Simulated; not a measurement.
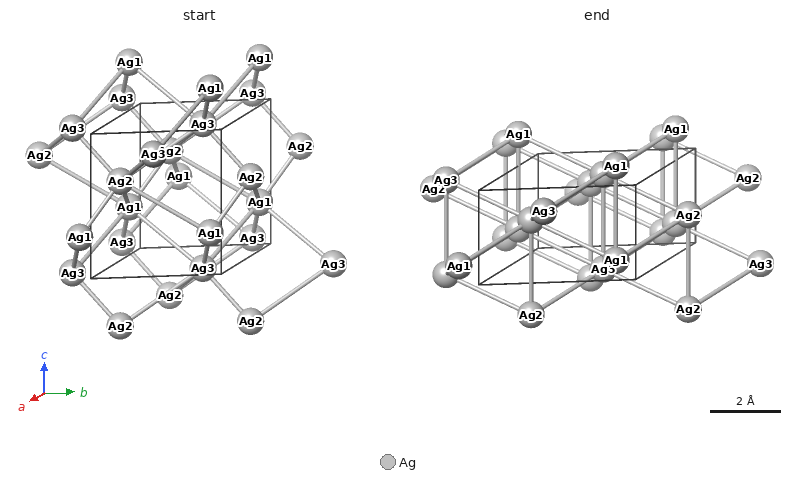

The structure of crystalline Ag (built on the trigonal selenium_152 type) (coarse preliminary run) before (left) and after (right) a relaxation, at one scale.

The picture is a ball-and-stick view of the cell of the calculation, seen slightly off an axis.

Case: trigonal selenium type (P3_121, No. 152).

All numbers below come from DFT PBEsol, scalar-relativistic, plane waves, PAW.

Input file:
```yaml
crystal:
  lattice:
    - [3.7816700517, 0.0, 0.0]
    - [-1.8908350259, 3.2750223335, 0.0]
    - [0.0, 0.0, 4.2904312645]
  atoms:
    - { symbol: Ag, position: [0.2254, 0.0, 0.3333333333] }
    - { symbol: Ag, position: [0.0, 0.2254, 0.6666666667] }
    - { symbol: Ag, position: [0.7746, 0.7746, 0.0] }
basis:
  ecutwfc: 420
kpoints:
  mp_grid: { grid: [6, 6, 4] }
hamiltonian:
  xc: pbesol
scf:
  occupations: { method: gaussian, width: 0.1 }
  lower_state_search: "off"
output:
  forces: true
  stress: true
  eigenvalues: true
relax:
  adjacent_minimum: "off"
  f_tol: 0.04
  max_steps: 70
  cell: { stress_tol: 0.4 }
```

Question: Summarise the run.

Answer: The largest moves relative to the cell, 0.49 Å, are those of Ag1, Ag2 and Ag3. Ag3 goes along [−1 −1 0]. Cell: a = b 3.782 → 4.557 Å (+20.5 %), c 4.290 → 2.803 Å (−34.7 %). Volume −5.1 %. Some distances before and after: Ag1–Ag1 4.290 → 2.803 Å, Ag1–Ag2 2.055 → 2.793 Å, Ag1–Ag2 (another image) 2.976 → 2.792 Å. Among the angles between lasting bonds that change: Ag2–Ag1–Ag3 103.1° → 70.6°, Ag2–Ag1–Ag2 78.9° → 109.4°, Ag2–Ag1–Ag3 99.0° → 70.6°. The space group (tolerance 0.01 Å) goes from P3_121 (No. 152) to R-3m (No. 166). After 14 accepted moves (17 points after the start) the energy has fallen by 2725 meV per atom. The largest force component goes from 16 to 0.0029 eV/Å. Pressure: 70.60 GPa at the start and 0.00 GPa at the end. The line search rejected the trial step at point 11 of the run, counted from 0. At 2 points the geometry stayed and the basis and grid were re-selected for the new cell (energy shift of 21.6 meV per atom at most each time).

The PBEsol cell relaxation behind this (3 atoms in its input) took 58 s on one thread (processor not recorded). The program was a development build.
